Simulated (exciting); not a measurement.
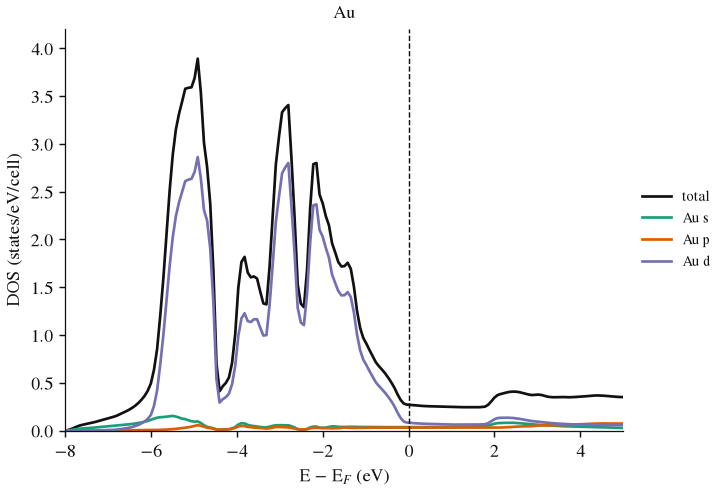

Density of states. Energies are counted from the Fermi level. The partial curves are projected inside the muffin-tin spheres; the rest of the total lies in parts that aren't drawn and between the spheres.

Calculation on simple cubic Au, space group Pm-3m, 1 atom in the cell; cubic a = 2.748 Å.

exciting sodium; PBEsol, all-electron LAPW+lo, shipped species files, valence relativity iora*, spin-orbit coupling, no magnetisation, 10×10×10 k mesh in the self-consistent step, Gaussian smearing of 0.01 eV.

> Metal or insulator, and how many states lie at the Fermi level?

It is a metal. The density of states at the Fermi level is about 0.28 per eV and cell (mean within 0.25 eV).

> Which states dominate at the Fermi level?

By projected weight, the states within 0.3 eV of the Fermi level are Au d (60 %), Au s (21 %) and Au p (19 %).

The density of states comes from the program's own step for it, whose mesh and broadening can differ from those of the self-consistent step. The cell was built by a generator and needn't be a form met in nature.

The exciting run behind this took 6.5 min of wall time on one thread of Arm Neoverse N1. The host was shared with other jobs, which can slow a run.
